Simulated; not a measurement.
The compound is AlAs (space group P6_3/mmc, No. 194), taken as the input geometry of an electronic-structure calculation (not necessarily at equilibrium); the starting structure was generated, so it need not be a known form of this composition.

```
Al As
1.0
     3.75797    0.00000    0.00000
    -1.87899    3.25450    0.00000
     0.00000    0.00000    5.90689
Al As
2 2
Direct
  0.00000 0.00000 0.00000
  0.00000 0.00000 0.50000
  0.33333 0.66667 0.25000
  0.66667 0.33333 0.75000
```

Bonds are taken as Al–As below 3 Å. Atoms with one bond or none are removed and atoms with two bonds are replaced by edges, until no such atom is left.

Derive the underlying net.

The result is a binodal (6,6)-connected, three-periodic net: As is a 6-connected node; Al is a 6-connected node, in the ratio 1:1. It is the nia net, known from NiAs. It is a single net, without interpenetration.

| node | links | point symbol | coordination sequence |
| --- | --- | --- | --- |
| As | 6 | 4⁹·6⁶ | 6 18 42 74 114 162 222 290 366 450 |
| Al | 6 | 4¹²·6³ | 6 20 42 74 114 164 222 290 366 452 |

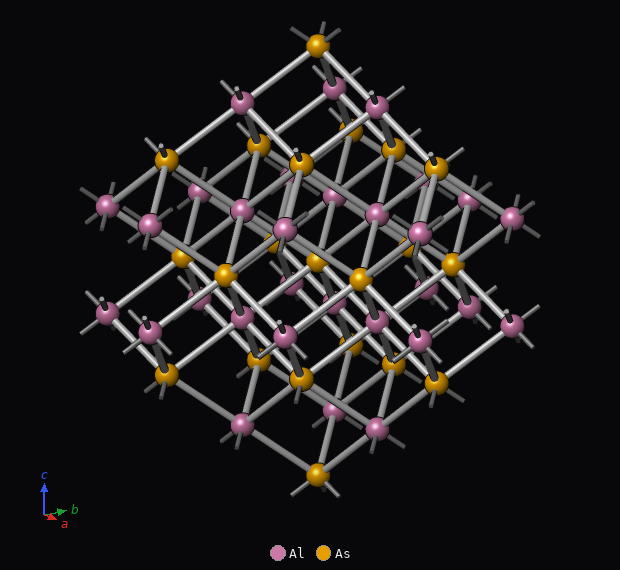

Nodes are coloured by topological kind. Short stubs are edges that leave the cut-out.

Time and hardware: the HSE06 single point behind this (4 atoms in its input) took 12 s (wall time) on 4 threads of Arm Neoverse V1. Launch command: `dft run input.yaml --threads 4 --pin off --max-ram 3686MiB --backend cpu --events-out ev --progress --plain --runs-dir out`. The host was shared, so the time is rough. The program was a development build.
